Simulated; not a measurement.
```
Sn O
1.0
     4.45717    0.00000    0.00000
     0.00000    6.10532    0.00000
     0.00000    0.00000    4.01892
Sn O
2 4
Direct
  0.00000 0.00000 0.00000
  0.50000 0.50000 0.00000
  0.00000 0.67841 0.00000
  0.50000 0.17841 0.00000
  0.00000 0.32159 0.00000
  0.50000 0.82159 0.00000
```

Space group Cmmm; a structure generated by program, which may or may not match a known phase.

These are results of DFT PBE+D3(BJ), scalar-relativistic, plane waves, PAW, not measurements.

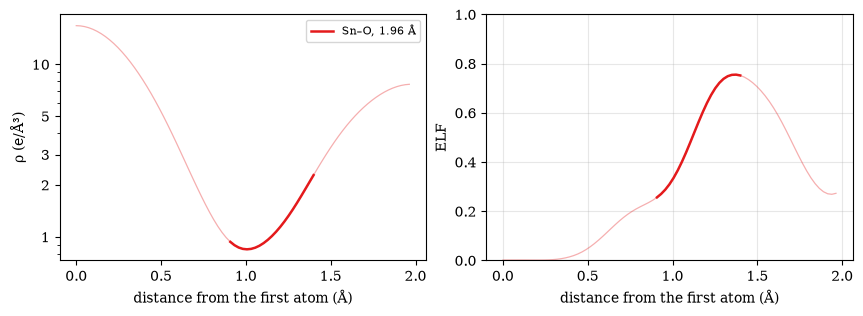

SnO2. Valence electron density and ELF along straight lines between neighbouring atoms. Thin, pale parts lie inside the atomic spheres.

Core electrons are frozen (PAW), and the valence fields are smoothed inside the atomic spheres.

Question: What can be read from the curves?

Answer: Sn–O (1.96 Å): ρ at the midpoint is about 0.85 e/Å³; the ELF peaks at about 0.75 in the valence shell of O, 0.6 Å from its nucleus, and is about 0.30 at the midpoint.

Run time: the PBE+D3(BJ) cell relaxation behind this (3 atoms in its input) took 5.8 min of wall time on one thread of Intel Xeon at 2.5 GHz (Skylake/Cascade Lake), with a peak memory of 0.62 GiB. The host was shared, so the time is rough. The program was a development build.
